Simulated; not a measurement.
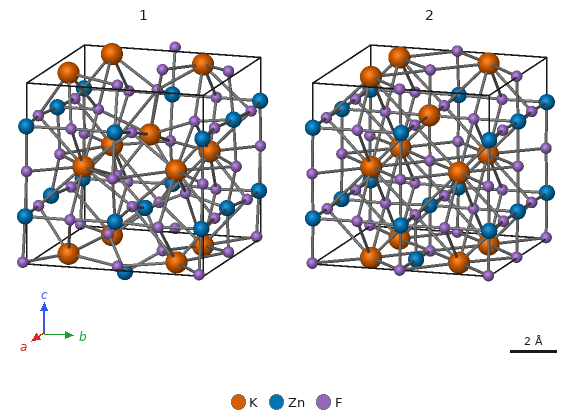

Two geometries of a defect cell of composition K$_{9}$Zn$_{8}$F$_{24}$ (cell charge +1), drawn at one scale. One is the start of a relaxation, the other its converged end. A ball-and-stick model of the cell of the calculation (origin shifted), seen slightly off an axis.

These are results of DFT, PBEsol, PAW, plane waves, not measurements. (plane-wave cutoff 420 eV; k-point mesh 1 × 1 × 1; mesh shifted by (0.25, 0.25, 0.25); no spin polarisation; atoms relaxed in a fixed cell; force threshold 0.03 eV/Å; at most 80 steps)

### Which one is relaxed?

Structure 1 is the relaxed one. Over 21 geometry steps the energy falls by 8.364 eV per cell of the calculation. The largest force component goes from 7.3 to 0.0068 eV/Å. The forces were under the threshold at step 15 (counted from 0), but the run went on from there. The atom that moves furthest is an F atom (1.51 Å roughly along [0 −2 −1]). Largest moves by element: F 1.51 Å, Zn 1.20 Å, K 1.10 Å. The cell stays as it was. Some distances before and after: K–K 3.507 → 5.135 Å, F–Zn 3.467 → 1.949 Å, F–K 4.527 → 3.028 Å, F–Zn 3.508 → 2.024 Å. New near contacts form: F–K (4.53 → 3.03 Å), F–Zn (3.47 → 1.95 Å), F–Zn (3.51 → 2.02 Å). Near contacts open: F–K (2.84 → 4.23 Å), F–K (2.85 → 3.80 Å), F–K (2.87 → 3.80 Å), F–K (2.87 → 4.24 Å). Bond angles that change, for instance: K–F–Zn 179.0° → 98.0°, F–Zn–F 177.5° → 102.0°, K–F–Zn 178.0° → 119.2°.

Limits of the set-up: the periodic images lie only 8.1 Å apart, so the values are limited by the cell's size; the cell is charged, on a uniform background, and energies carry no finite-size correction.

Cost: the PBEsol relaxation behind this (41 atoms in its input) took 93 s of wall time on 7 threads of Arm Neoverse V2. Launch command: `dft run in.yaml --threads 7 --pin off --max-ram 13300MiB --runs-dir r --events-out ev --progress --plain`. The host was shared with other jobs. The program was a development build.
